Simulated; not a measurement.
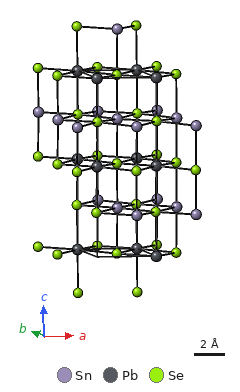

This is the input geometry for a relaxation of solid SnPbSe$_{2}$ (a generated structure, set up in P1) (coarse preliminary run). A ball-and-stick model of the cell of the calculation, seen slightly off an axis.

Theory: DFT PBE, scalar-relativistic, plane waves, PAW.

The input:
```yaml
crystal:
  lattice:
    - [4.2338727998, 0.0033684266, -0.0515305349]
    - [0.0033684266, 4.3471952651, 0.0033460709]
    - [-0.1457632743, 0.009464956, 12.228920933]
  atoms:
    - { symbol: Sn, position: [0.5025093367, 0.4884531972, 0.2515557782] }
    - { symbol: Sn, position: [0.5109058824, 0.5149225021, 0.7475360812] }
    - { symbol: Pb, position: [-0.004219851, -0.0123649982, -0.0010980682] }
    - { symbol: Pb, position: [-0.0006729393, 0.0004090178, 0.5048335908] }
    - { symbol: Se, position: [-0.0109956697, 0.0038710243, 0.2473058406] }
    - { symbol: Se, position: [0.0026525914, -0.0080984691, 0.7555098891] }
    - { symbol: Se, position: [0.4936162566, 0.4901007073, -0.0045252159] }
    - { symbol: Se, position: [0.5062043929, 0.5227070186, 0.4988821041] }
basis:
  ecutwfc: 420
kpoints:
  mp_grid: { grid: [6, 6, 2] }
hamiltonian:
  xc: pbe
scf:
  occupations: { method: gaussian, width: 0.2 }
  lower_state_search: "off"
output:
  forces: true
  stress: true
  eigenvalues: true
relax:
  adjacent_minimum: "off"
  f_tol: 0.025
  max_steps: 60
  cell: { stress_tol: 0.25 }
```

Run as
```bash
dft run input.yaml --threads 1 --pin off --max-ram 3072MiB --backend cpu --events-out ev --progress --plain --runs-dir out
```

Q: What does the optimiser find from here?

A: The largest move relative to the cell is that of Se6, 0.17 Å roughly along [−3 1 −1]. Largest moves by element: Se 0.17 Å, Sn 0.16 Å, Pb 0.09 Å. Cell: a 4.234 → 4.375 Å (+3.3 %), b 4.347 → 4.329 Å (−0.4 %), c 12.230 → 12.413 Å (+1.5 %), β 91.4° → 89.5°. Volume +4.5 %. Among the contacts that change: Sn2–Se8 3.041 → 3.345 Å, Sn2–Se6 2.989 → 3.245 Å, Sn1–Se5 3.029 → 3.247 Å, Sn1–Se7 3.131 → 3.345 Å. Among the angles between lasting bonds that change: Se6–Pb3–Se7 90.8° → 84.4°, Se6–Pb3–Se7 90.4° → 84.4°, Sn2–Se6–Pb4 88.5° → 94.1°. The space group (tolerance 0.01 Å) goes from P1 (No. 1) to Pm (No. 6). The energy falls by 14.3 meV per atom in 6 accepted moves (8 points after the start). The largest force component goes from 0.35 to 0.0049 eV/Å. Pressure: 1.56 GPa at the start and −0.01 GPa at the end. The line search rejected the trial step at point 6 of the run, counted from 0. The SCF was repeated once at an unchanged geometry on a basis and grid sized afresh for the cell, which shifted the energy by 0.1 meV per atom at most.

The structure at the end:

```xyz
8
Lattice="4.3745 0.0003 0.0199 0.0003 4.3294 0.0003 0.0579 0.0006 12.4124" Properties=species:S:1:pos:R:3 pbc="T T T"
Sn    2.3056    2.1654    3.2211
Sn    2.3346    2.1663    9.4274
Pb    0.0302    0.0007    0.0432
Pb    0.0596    4.3292    6.2498
Se    4.2645    4.3292    3.1036
Se    4.2936    4.3291    9.3099
Se    2.2359    2.1656   12.2910
Se    2.2070    2.1646    6.0845
```

The end point in the same view:

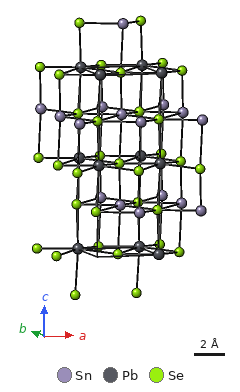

Time and hardware: the PBE cell relaxation behind this (8 atoms in its input) took 4.8 min (wall time) on one thread of Intel Xeon 6975P-C (Granite Rapids), with a peak memory of 0.79 GiB. The host was shared with other jobs. The program was a development build.
